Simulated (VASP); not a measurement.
**A VASP study of GeSb2Te4 (r2SCAN + rVV10): structure first, properties next**

Wanted: the relaxed cell of GeSb2Te4 and its properties. The steps: full relaxation (r2SCAN + rVV10), second relaxation, density, ELF and potential (r2SCAN + rVV10), bands along the symmetry lines (r2SCAN + rVV10), density of states (r2SCAN + rVV10), optical spectrum (r2SCAN + rVV10), volume scan with r2SCAN + rVV10 and fit for r2SCAN + rVV10. The start is a computed cell from the Materials Project.

Calculated with VASP 6.6.1; r2SCAN with rVV10; plane waves and PAW (Ge_d, Sb, Te).

### 1. Starting point

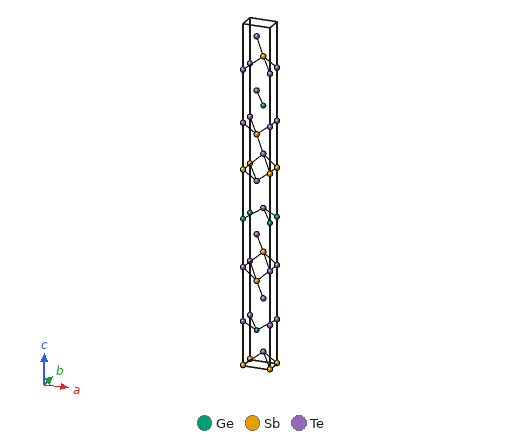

Start, viewed slightly off an axis; germanium teal, antimony orange, tellurium purple. This picture shows the conventional cell, with its axes. Bonds to atoms that aren't drawn are left out. Some periodic images of atoms are drawn too.

As a file:

```cif
data_structure
_symmetry_space_group_name_H-M 'R3m:H'
_symmetry_Int_Tables_number 160
_cell_length_a 4.3095
_cell_length_b 4.3095
_cell_length_c 41.6912
_cell_angle_alpha 90.000
_cell_angle_beta 90.000
_cell_angle_gamma 120.000
_cell_volume 670.53
loop_
_atom_site_label
_atom_site_type_symbol
_atom_site_symmetry_multiplicity
_atom_site_Wyckoff_symbol
_atom_site_fract_x
_atom_site_fract_y
_atom_site_fract_z
_atom_site_occupancy
Ge1 Ge 3 a 0.33333 0.66667 0.09621 1
Sb1 Sb 3 a 0.33333 0.66667 0.24014 1
Sb2 Sb 3 a 0.00000 0.00000 0.00201 1
Te1 Te 3 a 0.00000 0.00000 0.13023 1
Te2 Te 3 a 0.66667 0.33333 0.19917 1
Te3 Te 3 a 0.00000 0.00000 0.28863 1
Te4 Te 3 a 0.66667 0.33333 0.04361 1
```

### 2. Full relaxation (r2SCAN + rVV10)

Properties are meant for the cell that this level of theory prefers, so cell and atoms are relaxed first (ISIF = 3) until forces and stress are small; EDIFFG sets the threshold. r2SCAN adds the kinetic-energy density, costs more than a GGA and is run with LASPH. LUSE_VDW switches on a nonlocal correlation term for dispersion.

File INCAR:

```
SYSTEM = GeSb2Te4
PREC = Accurate
ENCUT = 410
EDIFF = 1E-06
NELM = 100
ISMEAR = 0
SIGMA = 0.05
LREAL = .FALSE.
ALGO = Normal
METAGGA = R2SCAN
LUSE_VDW = .TRUE.
IVDW_NL = 2
BPARAM = 11.95
CPARAM = 0.0093
LASPH = .TRUE.
NBANDS = 31
LORBIT = 11
LWAVE = .FALSE.
LCHARG = .FALSE.
KPAR = 4
IBRION = 2
NSW = 60
ISIF = 3
EDIFFG = -0.01
```

File POSCAR:

```
GeSb2Te4
1.0
    2.1547300807      3.7321019763      0.0000000000
   -2.1547300807      3.7321019763      0.0000000000
    0.0000000000     -2.4880679842     13.8970814052
Ge Sb Te
1 2 4
Direct
    0.5704570000      0.5704570000      0.7113710000
    0.4265280000      0.4265280000      0.2795840000
    0.9979880000      0.9979880000      0.9939640000
    0.8697700000      0.8697700000      0.6093100000
    0.1341650000      0.1341650000      0.4024950000
    0.7113700000      0.7113700000      0.1341100000
    0.2897210000      0.2897210000      0.8691630000
```

File KPOINTS:

```
Automatic mesh
0
Gamma
6 6 6
0 0 0
```

PAW data sets: Ge_d, Sb and Te (PBE family, release 64).

On the command line:

```console
mpirun -np 4 vasp_std
```

The program printed:

```text
[banner, memory and clock lines left out]
running    4 mpi-ranks, on    1 nodes
 distrk:  each k-point on    1 cores,    4 groups
 distr:  one band on    1 cores,    1 groups

 POSCAR found type information on POSCAR GeSbTe
 POSCAR found :  3 types and       7 ions
|                                                                             |
|               ----> ADVICE to this user running VASP <----                  |
|                                                                             |
|     You have switched on vdW-DFT.                                           |
|     This routine was written and supplied by Jiri Klimes. We recommend      |
|     that you carefully read and cite the following publications:            |
|       J. Klimes, D.R. Bowler, A. Michelides                                 |
|          J. Phys.: Cond Matt. 22 022201 (2010)                              |
|       J. Klimes, D.R. Bowler, A. Michelides                                 |
|          Phys. Rev. B. 83, 195131 (2011)                                    |
|     and references therein.                                                 |
|                                                                             |

|                                                                             |
|               ----> ADVICE to this user running VASP <----                  |
|                                                                             |
|     You enforced a specific xc type in the INCAR file but a different       |
|     [... a line on the potential file left out ...]
|     I HOPE YOU KNOW WHAT YOU ARE DOING!                                     |
|                                                                             |

 LDA part: xc-table for (None), standard interpolation
 POSCAR, INCAR and KPOINTS ok, starting setup
 FFT: planning ... GRIDC
 FFT: planning ... GRID_SOFT
 FFT: planning ... GRID
 WAVECAR not read
 entering main loop
       N       E                     dE             d eps       ncg     rms          rms(c)
Total rVV10 correction in eV:      1.3434288    70.0829845
Total rVV10 correction in eV:      1.3434288    70.0829845
Total rVV10 correction in eV:      1.3434288    70.0829845
Total rVV10 correction in eV:      1.3434288    70.0829845
DAV:   1     0.186071729749E+03    0.18607E+03   -0.16770E+04  2305   0.156E+03
DAV:   2    -0.127596996760E+03   -0.31367E+03   -0.29981E+03  2263   0.393E+02
DAV:   3    -0.170983447572E+03   -0.43386E+02   -0.41560E+02  2512   0.115E+02
DAV:   4    -0.172996874313E+03   -0.20134E+01   -0.19949E+01  2360   0.297E+01
DAV:   5    -0.173064457486E+03   -0.67583E-01   -0.67485E-01  2798   0.554E+00    0.893E+00
Total rVV10 correction in eV:      1.3462974    70.0829848
Total rVV10 correction in eV:      1.3462974    70.0829848
Total rVV10 correction in eV:      1.3462974    70.0829848
Total rVV10 correction in eV:      1.3462974    70.0829848
DAV:   6    -0.166127636313E+03    0.69368E+01   -0.13667E+00  2425   0.871E+00    0.723E+00
Total rVV10 correction in eV:      1.3540712    70.0829848
Total rVV10 correction in eV:      1.3540712    70.0829848
Total rVV10 correction in eV:      1.3540712    70.0829848
Total rVV10 correction in eV:      1.3540712    70.0829848
DAV:   7    -0.166182996127E+03   -0.55360E-01   -0.41884E-01  2444   0.376E+00    0.250E+00
Total rVV10 correction in eV:      1.3621719    70.0829848
Total rVV10 correction in eV:      1.3621719    70.0829848
Total rVV10 correction in eV:      1.3621719    70.0829848
Total rVV10 correction in eV:      1.3621719    70.0829848
DAV:   8    -0.166193408930E+03   -0.10413E-01   -0.99805E-02  2264   0.166E+00    0.743E-01
Total rVV10 correction in eV:      1.3624656    70.0829848
Total rVV10 correction in eV:      1.3624656    70.0829848
Total rVV10 correction in eV:      1.3624656    70.0829848
Total rVV10 correction in eV:      1.3624656    70.0829848
DAV:   9    -0.166190474256E+03    0.29347E-02   -0.14011E-02  2506   0.780E-01    0.590E-01
Total rVV10 correction in eV:      1.3635925    70.0829848
Total rVV10 correction in eV:      1.3635925    70.0829848
Total rVV10 correction in eV:      1.3635925    70.0829848
Total rVV10 correction in eV:      1.3635925    70.0829848
DAV:  10    -0.166191204936E+03   -0.73068E-03   -0.61851E-03  2443   0.374E-01    0.321E-01
Total rVV10 correction in eV:      1.3643863    70.0829848
Total rVV10 correction in eV:      1.3643863    70.0829848
Total rVV10 correction in eV:      1.3643863    70.0829848
Total rVV10 correction in eV:      1.3643863    70.0829848
DAV:  11    -0.166191268254E+03   -0.63317E-04   -0.72477E-04  2418   0.147E-01    0.147E-01
Total rVV10 correction in eV:      1.3652688    70.0829848
Total rVV10 correction in eV:      1.3652688    70.0829848
Total rVV10 correction in eV:      1.3652688    70.0829848
Total rVV10 correction in eV:      1.3652688    70.0829848
DAV:  12    -0.166191348372E+03   -0.80119E-04   -0.18732E-04  2259   0.824E-02    0.259E-02
Total rVV10 correction in eV:      1.3653892    70.0829848
Total rVV10 correction in eV:      1.3653892    70.0829848
Total rVV10 correction in eV:      1.3653892    70.0829848
Total rVV10 correction in eV:      1.3653892    70.0829848
DAV:  13    -0.166191351711E+03   -0.33385E-05   -0.15848E-05  2881   0.282E-02    0.936E-03
Total rVV10 correction in eV:      1.3654457    70.0829848
Total rVV10 correction in eV:      1.3654457    70.0829848
Total rVV10 correction in eV:      1.3654457    70.0829848
Total rVV10 correction in eV:      1.3654457    70.0829848
DAV:  14    -0.166191351652E+03    0.58484E-07   -0.33464E-06  1992   0.103E-02
Total rVV10 correction in eV:      1.3654545    70.0829848
Total rVV10 correction in eV:      1.3654545    70.0829848
Total rVV10 correction in eV:      1.3654545    70.0829848
Total rVV10 correction in eV:      1.3654545    70.0829848
Total rVV10 correction in eV:      1.3654530    70.0829848
Total rVV10 correction in eV:      1.3654530    70.0829848
Total rVV10 correction in eV:      1.3654530    70.0829848
Total rVV10 correction in eV:      1.3654530    70.0829848
   1 F= -.16619135E+03 E0= -.16619135E+03  d E =-.166191E+03
 curvature:   0.00 expect dE= 0.000E+00 dE for cont linesearch  0.000E+00
 trial: gam= 0.00000 g(F)=  0.766E-02 g(S)=  0.765E-01 ort = 0.000E+00 (trialstep = 0.100E+01)
 search vector abs. value=  0.842E-01
 bond charge predicted
       N       E                     dE             d eps       ncg     rms          rms(c)
Total rVV10 correction in eV:      1.3662256    70.0829848
Total rVV10 correction in eV:      1.3662256    70.0829848
Total rVV10 correction in eV:      1.3662256    70.0829848
Total rVV10 correction in eV:      1.3662256    70.0829848
DAV:   1    -0.166482754026E+03   -0.29140E+00   -0.59185E+00  2571   0.201E+01    0.388E+00
Total rVV10 correction in eV:      1.3501936    70.0829880
Total rVV10 correction in eV:      1.3501936    70.0829880
Total rVV10 correction in eV:      1.3501936    70.0829880
Total rVV10 correction in eV:      1.3501936    70.0829880
DAV:   2    -0.166293029399E+03    0.18972E+00   -0.46537E-01  2676   0.655E+00    0.173E+00
Total rVV10 correction in eV:      1.3387119    70.0829880
Total rVV10 correction in eV:      1.3387119    70.0829880
Total rVV10 correction in eV:      1.3387119    70.0829880
Total rVV10 correction in eV:      1.3387119    70.0829880
DAV:   3    -0.166223883683E+03    0.69146E-01   -0.10070E-01  2628   0.260E+00    0.669E-01
Total rVV10 correction in eV:      1.3337145    70.0829880
Total rVV10 correction in eV:      1.3337145    70.0829880
Total rVV10 correction in eV:      1.3337145    70.0829880
Total rVV10 correction in eV:      1.3337145    70.0829880
DAV:   4    -0.166213456362E+03    0.10427E-01   -0.15438E-02  2266   0.637E-01    0.327E-01
Total rVV10 correction in eV:      1.3323562    70.0829880
Total rVV10 correction in eV:      1.3323562    70.0829880
Total rVV10 correction in eV:      1.3323562    70.0829880
Total rVV10 correction in eV:      1.3323562    70.0829880
DAV:   5    -0.166212108216E+03    0.13481E-02   -0.16204E-03  2471   0.261E-01    0.232E-01
Total rVV10 correction in eV:      1.3312956    70.0829880
Total rVV10 correction in eV:      1.3312956    70.0829880
Total rVV10 correction in eV:      1.3312956    70.0829880
Total rVV10 correction in eV:      1.3312956    70.0829880
DAV:   6    -0.166211787866E+03    0.32035E-03   -0.56646E-04  2461   0.175E-01    0.560E-02
Total rVV10 correction in eV:      1.3309248    70.0829880
Total rVV10 correction in eV:      1.3309248    70.0829880
Total rVV10 correction in eV:      1.3309248    70.0829880
Total rVV10 correction in eV:      1.3309248    70.0829880
DAV:   7    -0.166211778832E+03    0.90343E-05   -0.75600E-05  2635   0.589E-02    0.195E-02
Total rVV10 correction in eV:      1.3308760    70.0829880
Total rVV10 correction in eV:      1.3308760    70.0829880
Total rVV10 correction in eV:      1.3308760    70.0829880
Total rVV10 correction in eV:      1.3308760    70.0829880
DAV:   8    -0.166211776586E+03    0.22463E-05   -0.14944E-05  2395   0.214E-02    0.148E-02
Total rVV10 correction in eV:      1.3308524    70.0829880
Total rVV10 correction in eV:      1.3308524    70.0829880
Total rVV10 correction in eV:      1.3308524    70.0829880
Total rVV10 correction in eV:      1.3308524    70.0829880
DAV:   9    -0.166211774680E+03    0.19056E-05   -0.32597E-06  2316   0.909E-03    0.461E-03
Total rVV10 correction in eV:      1.3308522    70.0829880
Total rVV10 correction in eV:      1.3308522    70.0829880
Total rVV10 correction in eV:      1.3308522    70.0829880
Total rVV10 correction in eV:      1.3308522    70.0829880
DAV:  10    -0.166211773987E+03    0.69258E-06   -0.36271E-07  1258   0.529E-03
Total rVV10 correction in eV:      1.3308468    70.0829880
Total rVV10 correction in eV:      1.3308468    70.0829880
Total rVV10 correction in eV:      1.3308468    70.0829880
Total rVV10 correction in eV:      1.3308468    70.0829880
Total rVV10 correction in eV:      1.3308500    70.0829880
Total rVV10 correction in eV:      1.3308500    70.0829880
Total rVV10 correction in eV:      1.3308500    70.0829880
Total rVV10 correction in eV:      1.3308500    70.0829880
   2 F= -.16621177E+03 E0= -.16621177E+03  d E =-.204223E-01
[... from here on, the cycles between the ionic steps are left out ...]
   3 F= -.16621959E+03 E0= -.16621959E+03  d E =-.282348E-01
   4 F= -.16621958E+03 E0= -.16621957E+03  d E =-.282238E-01
   5 F= -.16622248E+03 E0= -.16622248E+03  d E =-.290532E-02
   6 F= -.16622464E+03 E0= -.16622464E+03  d E =-.506444E-02
   7 F= -.16622475E+03 E0= -.16622475E+03  d E =-.517446E-02
   8 F= -.16622553E+03 E0= -.16622553E+03  d E =-.780646E-03
   9 F= -.16622582E+03 E0= -.16622582E+03  d E =-.106541E-02
  10 F= -.16622628E+03 E0= -.16622628E+03  d E =-.467942E-03
  11 F= -.16622628E+03 E0= -.16622628E+03  d E =-.466511E-03
  12 F= -.16622658E+03 E0= -.16622658E+03  d E =-.295494E-03
  13 F= -.16622729E+03 E0= -.16622729E+03  d E =-.100594E-02
  14 F= -.16622782E+03 E0= -.16622782E+03  d E =-.153777E-02
  15 F= -.16622820E+03 E0= -.16622820E+03  d E =-.380357E-03
  16 F= -.16622827E+03 E0= -.16622827E+03  d E =-.449058E-03
  17 F= -.16622844E+03 E0= -.16622844E+03  d E =-.169438E-03
  18 F= -.16622847E+03 E0= -.16622847E+03  d E =-.201393E-03
  19 F= -.16622853E+03 E0= -.16622853E+03  d E =-.648940E-04
  20 F= -.16622866E+03 E0= -.16622866E+03  d E =-.189685E-03
  21 F= -.16622860E+03 E0= -.16622860E+03  d E =-.126965E-03
  22 F= -.16622868E+03 E0= -.16622868E+03  d E =-.214284E-03
  23 F= -.16622872E+03 E0= -.16622872E+03  d E =-.355025E-04
  24 F= -.16622872E+03 E0= -.16622872E+03  d E =-.386854E-04
  25 F= -.16622876E+03 E0= -.16622876E+03  d E =-.397239E-04
  26 F= -.16622881E+03 E0= -.16622881E+03  d E =-.833783E-04
  27 F= -.16622881E+03 E0= -.16622881E+03  d E =-.847523E-04
 curvature:  -4.16 expect dE=-0.613E-04 dE for cont linesearch -0.752E-07
 trial: gam= 0.00968 g(F)=  0.876E-05 g(S)=  0.599E-05 ort =-0.246E-05 (trialstep = 0.862E+00)
 search vector abs. value=  0.147E-04
 bond charge predicted
       N       E                     dE             d eps       ncg     rms          rms(c)
Total rVV10 correction in eV:      1.3471989    70.0829865
Total rVV10 correction in eV:      1.3471989    70.0829865
Total rVV10 correction in eV:      1.3471989    70.0829865
Total rVV10 correction in eV:      1.3471989    70.0829865
DAV:   1    -0.166228826597E+03   -0.19573E-04   -0.12547E-03  2796   0.218E-01    0.267E-02
Total rVV10 correction in eV:      1.3470881    70.0829865
Total rVV10 correction in eV:      1.3470881    70.0829865
Total rVV10 correction in eV:      1.3470881    70.0829865
Total rVV10 correction in eV:      1.3470881    70.0829865
DAV:   2    -0.166228818333E+03    0.82638E-05   -0.30227E-05  2604   0.471E-02    0.128E-02
Total rVV10 correction in eV:      1.3469985    70.0829865
Total rVV10 correction in eV:      1.3469985    70.0829865
Total rVV10 correction in eV:      1.3469985    70.0829865
Total rVV10 correction in eV:      1.3469985    70.0829865
DAV:   3    -0.166228815186E+03    0.31470E-05   -0.55344E-06  2288   0.197E-02    0.454E-03
Total rVV10 correction in eV:      1.3469606    70.0829865
Total rVV10 correction in eV:      1.3469606    70.0829865
Total rVV10 correction in eV:      1.3469606    70.0829865
Total rVV10 correction in eV:      1.3469606    70.0829865
DAV:   4    -0.166228815191E+03   -0.47994E-08   -0.89919E-07  1097   0.584E-03
Total rVV10 correction in eV:      1.3469416    70.0829865
Total rVV10 correction in eV:      1.3469416    70.0829865
Total rVV10 correction in eV:      1.3469416    70.0829865
Total rVV10 correction in eV:      1.3469416    70.0829865
Total rVV10 correction in eV:      1.3469517    70.0829865
Total rVV10 correction in eV:      1.3469517    70.0829865
Total rVV10 correction in eV:      1.3469517    70.0829865
Total rVV10 correction in eV:      1.3469517    70.0829865
  28 F= -.16622882E+03 E0= -.16622882E+03  d E =-.745511E-05
 trial-energy change:   -0.000007  1 .order   -0.000005   -0.000013    0.000002
 step:   0.7390(harm=  0.7390)  dis= 0.00038  next Energy=  -166.228813 (dE=-0.544E-05)
 reached required accuracy - stopping structural energy minimisation
```

The job ended after 45 min (4 MPI ranks of Intel Xeon 6975P-C (Granite Rapids), shared host; peak memory 2.6 GiB).

The logs omit lines about the potential files and the build; timing stands in the text.

[end of part 1 of 6]

[Lines on the potential files, build, host, timing and source positions are cut from VASP's logs without a mark.]

[Logs are printed without paths, hosts, clocks, repeated set-up lines and the standing remarks that a program may print on its own settings, such as how far it seeks lower states.]

[Hosts, paths, dates, database ids (printed as entryN), source tags and the programs' standing remarks are cut or masked in the printed files.]

[A measured line is paired with the nearest computed mode of its activity, which favours agreement.]

[In band tables of VASP the shares of atoms and orbitals are scaled to a sum of 1 inside the atoms' spheres.]
